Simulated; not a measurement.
System: Ga$_{2}$AsP (ordered alloy on zincblende lattice), space group R3m (No. 160), 4 atoms in the primitive cell, relaxed with r2SCAN; a = 3.930 Å, c = 19.260 Å (hexagonal axes). Starting point: PBE, built-in PAW set, no spin polarisation, no spin-orbit coupling, 4×4×4 k mesh, 420 eV cutoff, fixed occupations. Many-body step: G0W0 with empty bands 256, screening cutoff 120 eV and frequency treatment contour deformation.

In PBE the smallest gap over these k points is 0.99 eV, with direct gaps of 0.99 eV at Γ, 1.91 eV at Z and 2.36 eV at F.

### What does G0W0 give?

Over the k points that were corrected, the smallest gap goes from 0.99 eV in PBE (direct at Γ) to 1.80 eV in G0W0 (direct at Γ), a change of +0.81 eV (+82 %). Counted from the valence top, the lowest empty level moves by +0.81 eV at Γ, +0.74 eV at Z and +0.69 eV at F; over the 7 points that were corrected the shifts run from +0.57 to +0.81 eV: a spread of 0.24 eV on a mean of 0.69 eV, so one scissor shift describes this level only roughly. The quasiparticle weight (renormalisation factor) lies between 0.75 and 0.78 for the top filled and first empty levels.

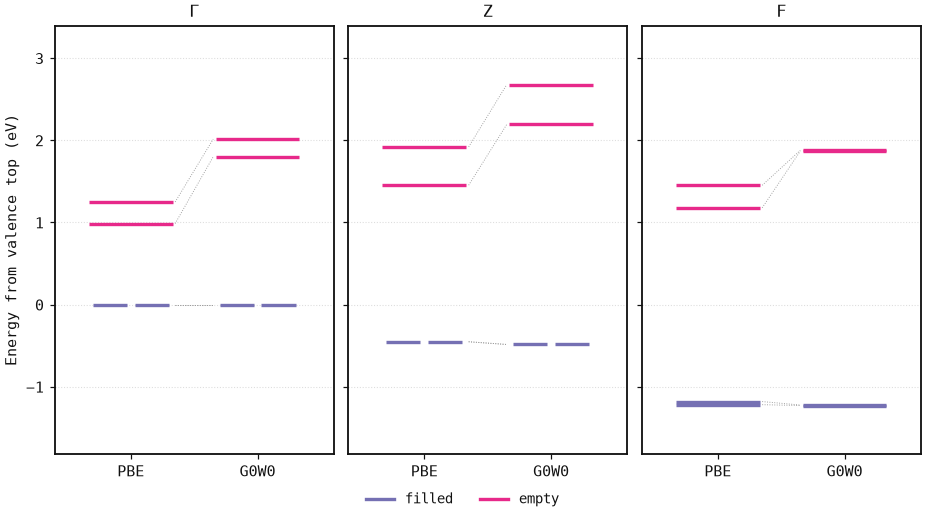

Levels at Γ, Z and F in PBE and in G0W0, each set counted from its own valence top. In reduced coordinates of the cell that was run, Z is (0.5, 0.5, 0.5) and F is (0.5, 0.5, 0).

| k point | PBE direct gap (eV) | G0W0 direct gap (eV) |
| --- | --- | --- |
| Γ | 0.99 | 1.80 |
| Z | 1.91 | 2.68 |
| F | 2.36 | 3.09 |

The k mesh is coarse (spacing up to 0.47 Å⁻¹), so the values aren't converged. The filled d shell of Ga makes such GW gaps lie low. The GW screening of so narrow a gap isn't settled on this k mesh. Spin-orbit coupling is left out, which matters for As. The cell was built by a generator and needn't be a form met in nature. Bands, cutoffs and mesh are finite, so these values aren't at the basis limit.

The run behind this (4 atoms in its input) needed 4.7 min (wall time) on 2 threads of Arm Neoverse V1, with a peak memory of 0.82 GiB. Command: `dft run input.yaml --threads 2 --pin off --max-ram 2211MiB --backend cpu --events-out ev --progress --plain --runs-dir out`. The host was shared, and the program was a development build.
